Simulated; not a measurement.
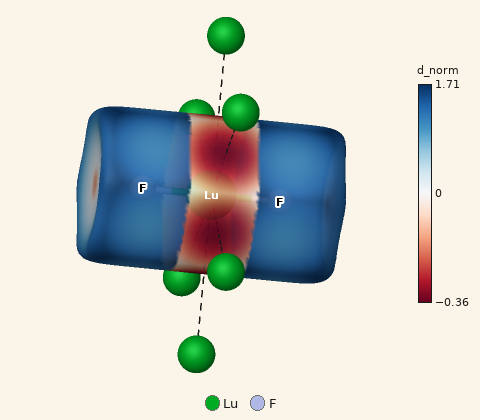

Hirshfeld surface computed for the LuF2 molecule in LuF₃ (P6/mmm, No. 191), coloured by d_norm. Dashed lines lead to the closest neighbours outside.

The surface is where the fragment's share of the procrystal density (the sum of the densities of spherically averaged neutral Hartree-Fock atoms) equals one half. d_i and d_e are the distances from the surface to the nearest nucleus inside and outside; d_norm adds both, each measured against its van der Waals radius (Alvarez: Lu 2.74 Å, F 1.46 Å), so red marks contacts shorter than the sum of radii, white equal and blue longer. From Rb on the atoms have core potentials, so only their outer electrons count.

Origin of the cell: the input geometry of an electronic-structure calculation (not necessarily at equilibrium); the starting structure was generated, so it need not be a known form of this composition.

```cif
data_structure
_symmetry_space_group_name_H-M 'P 1'
_symmetry_Int_Tables_number 1
_cell_length_a 4.4908
_cell_length_b 4.4908
_cell_length_c 9.3183
_cell_angle_alpha 90.000
_cell_angle_beta 90.000
_cell_angle_gamma 120.000
_cell_volume 162.75
loop_
_atom_site_label
_atom_site_type_symbol
_atom_site_fract_x
_atom_site_fract_y
_atom_site_fract_z
_atom_site_occupancy
Lu1 Lu 0.00000 0.00000 0.00000 1
F1 F 0.00000 0.00000 0.79006 1
F2 F 0.00000 0.00000 0.20994 1
F3 F 0.00000 0.00000 0.50000 1
```

Which contact with the surroundings is the closest relative to the atoms' sizes?

Lu···Lu at 4.49 Å, 82 % of the sum of the van der Waals radii.

How is the surface shared among contacts (both directions of a pair summed)?

F···F 78 %, Lu···Lu 22 %.

Give the size and shape of the surface.

It encloses about 111 Å³, has an area of about 128 Å² and a globularity of 0.87 (1 for a sphere).

The PBE cell relaxation behind this (4 atoms in its input) was stopped at its time limit after 22 min of wall time on one thread of Arm Neoverse V1, with a peak memory of 0.75 GiB. Command: `dft run input.yaml --threads 1 --pin off --max-ram 2048MiB --backend cpu --events-out ev --progress --plain --runs-dir out`. The host was shared with other jobs. The program was a development build.
